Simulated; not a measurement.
Run report: Ge, molecular dynamics (part 2 of 2)

Continued. System: Ge (P6₃/mmc, 16 atoms in the cell). Method: DFT, PBE, plane waves, PAW, no spin polarisation; cutoff 420 eV, 3×3×2 k-mesh, Fermi–Dirac smearing of 0.039 eV. The structure was built on a prototype by a generator. The geometry comes from this level: r2SCAN. It belongs to a series of runs on one base structure; here: NVT, Nosé–Hoover thermostat at 450 K.

Geometry of the input (Å; fractional positions):
```
7.9952  -0.0000  0.0000
-3.9976  6.9241  0.0000
0.0000  0.0000  6.5928
Ge 0.1667  0.3333  0.0004
Ge 0.3333  0.1667  0.5004
Ge 0.1667  0.3333  0.3746
Ge 0.3333  0.1667  0.8746
Ge 0.1667  0.8333  0.0004
Ge 0.3333  0.6667  0.5004
Ge 0.1667  0.8333  0.3746
Ge 0.3333  0.6667  0.8746
Ge 0.6667  0.3333  0.0004
Ge 0.8333  0.1667  0.5004
Ge 0.6667  0.3333  0.3746
Ge 0.8333  0.1667  0.8746
Ge 0.6667  0.8333  0.0004
Ge 0.8333  0.6667  0.5004
Ge 0.6667  0.8333  0.3746
Ge 0.8333  0.6667  0.8746
```

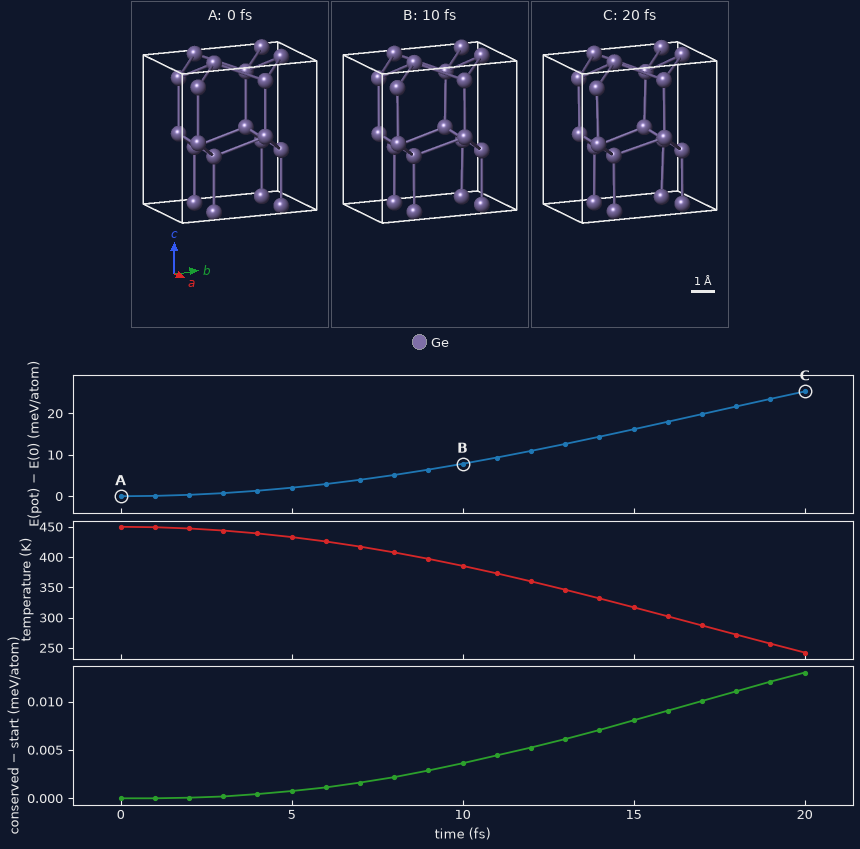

Fig. 1: Frames of the molecular dynamics (ball-and-stick, simulation cell, seen slightly off an axis) above the curves, on which the letters mark them. The trajectory kept here has 21 frames over 20 fs. The temperature starts at 450 K, ranges from 242 to 450 K and averages 316 K over the second half. The potential energy ends 25.3 meV/atom above its first value. The conserved quantity stays within 0.013 meV/atom. With the common drift removed, the root-mean-square displacement is 0.07 Å.

```
SCF converged after 7 iterations
Free energy (F): -68718.873640 eV
Harris-Foulkes:  -68718.873640 eV  (|F-HF|=4.07e-10)
Internal energy: -68718.866842 eV  (E = F + TS)
E sigma→0 (E₀):  -68718.870241 eV
Entropy (-TS):   -0.006797 eV (-0.425 meV/atom)
Fermi energy:    8.537517 eV
--- Per-component energies (eV) ---
  E_band       = -2408.715331
  E_kinetic    = 1784.495643
  E_local      = -39697.836364  (includes V_loc(G=0)·N_el)
  E_nonlocal   = 6696.459016
  E_hartree    = 17424.350590
  E_xc         = -1209.727909
  E_vxc        = -1034.550273  (∫ρ·V_xc dr)
  E_paw        = -32317.393037  (= ΣΔE_a)
  E_vpaw       = -5005.993639  (= ΣTr[D̂ρ^β])
  E_aug_tail   = 0.005306  (compensation charges beyond the density's cutoff)
  E_ewald      = -21399.220088
  E_smearing   = -0.006797  (= −TS)
  E_closure    = -0.000000  (closes the sum)
  Σ components = -68718.873640   (vs F -68718.873640, Δ=0.00e0)
--- Forces (eV/Å), atoms counted from 1 ---
  atom   1  Ge    -0.18044976    -0.05869645    -0.29871284
  atom   2  Ge    -0.08840822     0.07381787     0.49929586
  atom   3  Ge     0.19200075    -0.11107786    -0.62391977
  atom   4  Ge    -0.39534526    -0.14305924     0.15374381
  atom   5  Ge    -0.73107148     0.16628452     0.29923891
  atom   6  Ge    -0.18847793     1.07413343     0.01403532
  atom   7  Ge    -0.00008748    -1.10004000    -0.42234098
  atom   8  Ge     0.65619725    -0.29175719     0.31550863
  atom   9  Ge     0.62041861    -0.77572403     0.03371093
  atom  10  Ge    -0.57792072     0.13091177     0.58852707
  atom  11  Ge     0.32707731     0.03184062    -0.48961989
  atom  12  Ge     0.06917316     0.78749498     0.28643989
  atom  13  Ge     0.04059034    -0.74701611    -1.30094801
  atom  14  Ge     0.16353501     0.65952209     0.53259598
  atom  15  Ge     0.07929803    -0.79783220     0.86280378
  atom  16  Ge     0.01346928     1.10119648    -0.45035892
  max |Σ_I F_I| component: 1.32e-6 eV/Å
--- MD trajectory: 20 steps, t = 0.0 → 20.0 fs ---
  final state: T = 242.5 K   F+E_penalty+E_count = -68718.87363967 eV   E_kin = 0.470121 eV
  conserved energy: peak-to-peak 2.086e-4 eV (1.304e-5 eV/atom) over 20.0 fs
```

**Trajectory as extended XYZ (Å, eV, eV/Å), 6 of the 21 frames kept, from step=0 to step=20**
```
16
Lattice="7.9952 -0.0000 0.0000 -3.9976 6.9241 0.0000 0.0000 0.0000 6.5928" Properties=species:S:1:pos:R:3:forces:R:3 step=0 time_fs=0.0 energy=-68719.27840 temperature=450.0
Ge    0.0000    2.3080    0.0024    0.0000   0.0000   0.0308
Ge    1.9988    1.1540    3.2988    0.0000   0.0000   0.0308
Ge    0.0000    2.3080    2.4699    0.0000   0.0000  -0.0308
Ge    1.9988    1.1540    5.7663    0.0000   0.0000  -0.0308
Ge   -1.9988    5.7701    0.0024    0.0000   0.0000   0.0308
Ge    0.0000    4.6160    3.2988    0.0000   0.0000   0.0308
Ge   -1.9988    5.7701    2.4699    0.0000   0.0000  -0.0308
Ge    0.0000    4.6160    5.7663    0.0000   0.0000  -0.0308
Ge    3.9976    2.3080    0.0024    0.0000   0.0000   0.0308
Ge    5.9964    1.1540    3.2988    0.0000   0.0000   0.0308
Ge    3.9976    2.3080    2.4699    0.0000   0.0000  -0.0308
Ge    5.9964    1.1540    5.7663    0.0000   0.0000  -0.0308
Ge    1.9988    5.7701    0.0024    0.0000   0.0000   0.0308
Ge    3.9976    4.6160    3.2988    0.0000   0.0000   0.0308
Ge    1.9988    5.7701    2.4699    0.0000   0.0000  -0.0308
Ge    3.9976    4.6160    5.7663    0.0000   0.0000  -0.0308
16
Lattice="7.9952 -0.0000 0.0000 -3.9976 6.9241 0.0000 0.0000 0.0000 6.5928" Properties=species:S:1:pos:R:3:forces:R:3 step=4 time_fs=4.0 energy=-68719.25717 temperature=439.1
Ge   -0.0030    2.3055    0.0046   -0.0496  -0.0126  -0.0395
Ge    2.0072    1.1610    3.2937   -0.0200   0.0162   0.1438
Ge    0.0073    2.3077    2.4743    0.0415  -0.0234  -0.1655
Ge    2.0018    1.1545    5.7612   -0.0927  -0.0345   0.0006
Ge   -1.9887    5.7667   -0.0024   -0.1690   0.0356   0.0948
Ge    0.0009    4.6005    3.2980   -0.0409   0.2338   0.0194
Ge   -1.9977    5.7886    2.4782    0.0070  -0.2376  -0.1195
Ge   -0.0046    4.6175    5.7609    0.1619  -0.0653   0.0473
Ge    3.9824    2.3160    0.0098    0.1587  -0.1765   0.0324
Ge    6.0157    1.1515    3.2886   -0.1271   0.0268   0.1527
Ge    4.0047    2.3046    2.4802    0.0698   0.0040  -0.1416
Ge    5.9859    1.1429    5.7572    0.0084   0.1908   0.0428
Ge    1.9947    5.7819    0.0215    0.0046  -0.1800  -0.2433
Ge    3.9911    4.6094    3.2877    0.0332   0.1488   0.1560
Ge    1.9911    5.7814    2.4623    0.0197  -0.1740   0.1520
Ge    3.9921    4.6028    5.7740   -0.0055   0.2479  -0.1323
16
Lattice="7.9952 -0.0000 0.0000 -3.9976 6.9241 0.0000 0.0000 0.0000 6.5928" Properties=species:S:1:pos:R:3:forces:R:3 step=8 time_fs=8.0 energy=-68719.19625 temperature=407.7
Ge   -0.0061    2.3029    0.0067   -0.0933  -0.0253  -0.1102
Ge    2.0155    1.1681    3.2889   -0.0412   0.0372   0.2504
Ge    0.0147    2.3073    2.4783    0.0845  -0.0506  -0.2957
Ge    2.0046    1.1550    5.7561   -0.1810  -0.0666   0.0352
Ge   -1.9790    5.7634   -0.0070   -0.3334   0.0724   0.1555
Ge    0.0017    4.5855    3.2972   -0.0807   0.4704   0.0109
Ge   -1.9965    5.8067    2.4862    0.0116  -0.4790  -0.2048
Ge   -0.0088    4.6188    5.7556    0.3159  -0.1298   0.1237
Ge    3.9675    2.3236    0.0172    0.3035  -0.3530   0.0363
Ge    6.0347    1.1490    3.2788   -0.2535   0.0554   0.2724
Ge    4.0120    2.3011    2.4901    0.1412   0.0058  -0.2456
Ge    5.9755    1.1323    5.7482    0.0200   0.3713   0.1122
Ge    1.9906    5.7934    0.0401    0.0108  -0.3519  -0.5273
Ge    3.9846    4.6030    3.2768    0.0664   0.2971   0.2693
Ge    1.9833    5.7923    2.4551    0.0370  -0.3485   0.3447
Ge    3.9866    4.5901    5.7814   -0.0076   0.4952  -0.2269
16
Lattice="7.9952 -0.0000 0.0000 -3.9976 6.9241 0.0000 0.0000 0.0000 6.5928" Properties=species:S:1:pos:R:3:forces:R:3 step=12 time_fs=12.0 energy=-68719.10323 temperature=359.9
Ge   -0.0094    2.3003    0.0085   -0.1303  -0.0375  -0.1784
Ge    2.0238    1.1752    3.2846   -0.0613   0.0578   0.3475
Ge    0.0223    2.3068    2.4817    0.1262  -0.0775  -0.4181
Ge    2.0070    1.1553    5.7511   -0.2623  -0.0959   0.0724
Ge   -1.9699    5.7603   -0.0112   -0.4863   0.1082   0.2113
Ge    0.0023    4.5715    3.2964   -0.1189   0.6976   0.0070
Ge   -1.9953    5.8238    2.4939    0.0124  -0.7119  -0.2852
Ge   -0.0124    4.6198    5.7505    0.4545  -0.1910   0.1952
Ge    3.9532    2.3305    0.0247    0.4301  -0.5189   0.0404
Ge    6.0532    1.1466    3.2695   -0.3743   0.0836   0.3873
Ge    4.0196    2.2977    2.4996    0.2107   0.0089  -0.3402
Ge    5.9651    1.1224    5.7394    0.0344   0.5344   0.1761
Ge    1.9865    5.8041    0.0576    0.0187  -0.5078  -0.8085
Ge    3.9782    4.5973    3.2665    0.0990   0.4369   0.3701
Ge    1.9757    5.8025    2.4486    0.0524  -0.5159   0.5365
Ge    3.9811    4.5785    5.7883   -0.0052   0.7289  -0.3131
16
Lattice="7.9952 -0.0000 0.0000 -3.9976 6.9241 0.0000 0.0000 0.0000 6.5928" Properties=species:S:1:pos:R:3:forces:R:3 step=16 time_fs=16.0 energy=-68718.99054 temperature=302.2
Ge   -0.0129    2.2976    0.0100   -0.1596  -0.0486  -0.2419
Ge    2.0319    1.1824    3.2810   -0.0778   0.0718   0.4318
Ge    0.0301    2.3062    2.4843    0.1632  -0.0991  -0.5290
Ge    2.0088    1.1554    5.7462   -0.3343  -0.1216   0.1119
Ge   -1.9619    5.7574   -0.0150   -0.6209   0.1405   0.2600
Ge    0.0027    4.5590    3.2956   -0.1549   0.9027   0.0083
Ge   -1.9941    5.8394    2.5009    0.0086  -0.9229  -0.3587
Ge   -0.0150    4.6204    5.7459    0.5701  -0.2460   0.2595
Ge    3.9398    2.3363    0.0323    0.5362  -0.6633   0.0410
Ge    6.0709    1.1444    3.2610   -0.4840   0.1092   0.4940
Ge    4.0276    2.2942    2.5083    0.2740   0.0167  -0.4226
Ge    5.9547    1.1137    5.7310    0.0511   0.6743   0.2340
Ge    1.9824    5.8137    0.0733    0.0287  -0.6410  -1.0719
Ge    3.9721    4.5925    3.2571    0.1313   0.5600   0.4581
Ge    1.9682    5.8117    2.4433    0.0662  -0.6680   0.7140
Ge    3.9756    4.5684    5.7946    0.0019   0.9351  -0.3885
16
Lattice="7.9952 -0.0000 0.0000 -3.9976 6.9241 0.0000 0.0000 0.0000 6.5928" Properties=species:S:1:pos:R:3:forces:R:3 step=20 time_fs=20.0 energy=-68718.87364 temperature=242.5
Ge   -0.0169    2.2947    0.0110   -0.1804  -0.0587  -0.2987
Ge    2.0399    1.1899    3.2784   -0.0884   0.0738   0.4993
Ge    0.0384    2.3053    2.4857    0.1920  -0.1111  -0.6239
Ge    2.0100    1.1553    5.7416   -0.3953  -0.1431   0.1537
Ge   -1.9552    5.7548   -0.0183   -0.7311   0.1663   0.2992
Ge    0.0028    4.5484    3.2949   -0.1885   1.0741   0.0140
Ge   -1.9929    5.8530    2.5072   -0.0001  -1.1000  -0.4223
Ge   -0.0164    4.6205    5.7418    0.6562  -0.2918   0.3155
Ge    3.9276    2.3407    0.0400    0.6204  -0.7757   0.0337
Ge    6.0876    1.1424    3.2536   -0.5779   0.1309   0.5885
Ge    4.0362    2.2908    2.5162    0.3271   0.0318  -0.4896
Ge    5.9445    1.1063    5.7231    0.0692   0.7875   0.2864
Ge    1.9784    5.8220    0.0868    0.0406  -0.7470  -1.3009
Ge    3.9662    4.5889    3.2485    0.1635   0.6595   0.5326
Ge    1.9608    5.8194    2.4394    0.0793  -0.7978   0.8628
Ge    3.9701    4.5602    5.8000    0.0135   1.1012  -0.4504
```

**Summary**

| quantity | value |
| --- | --- |
| outcome | finished |
| mean temperature over the second half | 316 K |
| trajectory | 20 steps, 20 fs |
| ensemble | nvt_nose_hoover |
| temperature in the input | 450 K |
| time step | 1.0 fs |
| space group of the start (tolerance 0.01 Å) | P6₃/mmc (194) |
| electrons treated | 224 |
| potential energy (free energy of the electrons) (last step) | −68718.8736 eV |
| Fermi energy (last step) | 8.538 eV |
| largest force (length of the vector) (last step) | 1.501 eV/Å |
| wall time | 5.7 min (CPU time 22 min) |
| peak memory | 1.5 GiB |

So short a trajectory is not equilibrated.

Hardware used: 4 threads of Arm Neoverse N1. The host was shared, and the program was a development build.
